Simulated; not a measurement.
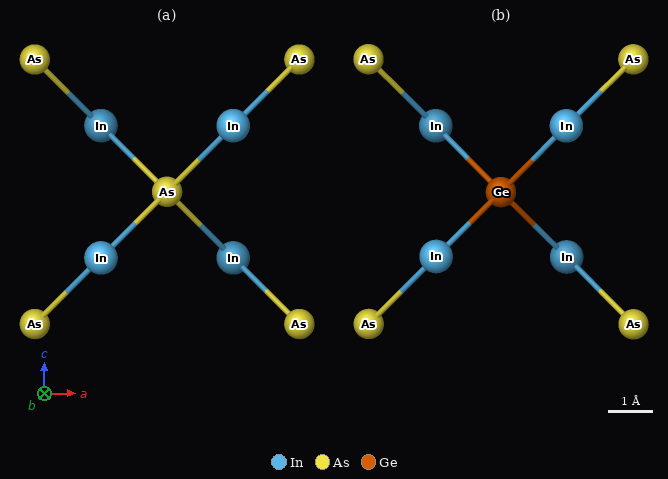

Left: perfect InAs. Right: the same region with one point defect, after relaxing the atoms in a supercell of 64 sites. Style: ball-and-stick. Shown: the atoms within 4.6 Å of one point, in a slice 5.0 Å thick across the line of sight, along the b axis.

Computed with DFT, PBEsol, PAW, plane waves. Set-up: plane-wave cutoff 420 eV; k-point mesh 1 × 1 × 1; mesh shifted by (0.25, 0.25, 0.25); no spin polarisation. Fermi-Dirac smearing of 0.01 eV. A uniform background neutralises the charged cell. The axes drawn are those of the host's conventional cell.

**What kind of defect was made?**

An arsenic atom is replaced by germanium.

The charge state of the cell is +1.

**What does the relaxation do around it?**

In the host the As atom has 4 In at 2.64 Å; the Ge atom ends with 4 In at 2.58 to 2.62 Å. Of the host's atoms, an indium atom moves furthest from its site, by 0.05 Å.

Limits of the set-up: the cell is charged, on a uniform background, and energies carry no finite-size correction.

Timing: the PBEsol relaxation behind this (64 atoms in its input) took 10 s of wall time on one NVIDIA GB300 GPU, with 8 threads of Arm Neoverse V2. The machine was shared, and the program was a development build.
